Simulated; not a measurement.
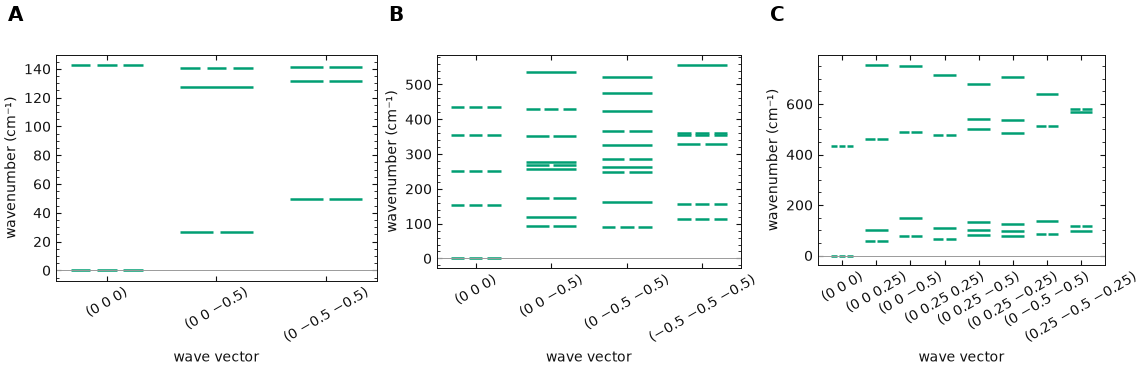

Each panel shows the phonon frequencies at several wave vectors (in fractions of the reciprocal vectors of the given cell) for one of these solids: KCl, F-43m (No. 216), 44.2 Å³/atom; KH, Fm-3m (No. 225), 23.1 Å³/atom; Li₃BrO, Pm-3m (No. 221), 12.7 Å³/atom.

How it was computed, with an electronic-structure code: harmonic phonon frequencies at the irreducible points of a q mesh with atoms at rest in the given cell, q in fractions of the reciprocal cell vectors, no long-range term at q = 0, imaginary frequencies are negative, the first points where there are many; plane waves with PAW datasets. Level: PBE, no spin polarisation.

Q: Match the panels to the solids.

A: A is KCl (modes from 0.0 to 142.4 cm⁻¹); B is Li₃BrO (modes from 0.0 to 556.4 cm⁻¹); C is KH (modes from 0.0 to 755.6 cm⁻¹).

Run times: 3 timed runs behind this (PBE phonon) needed 62 s to 1.9 min of wall time each, on one thread of various Arm Neoverse and Intel Xeon processors. The hosts were shared, and the program was a development build.
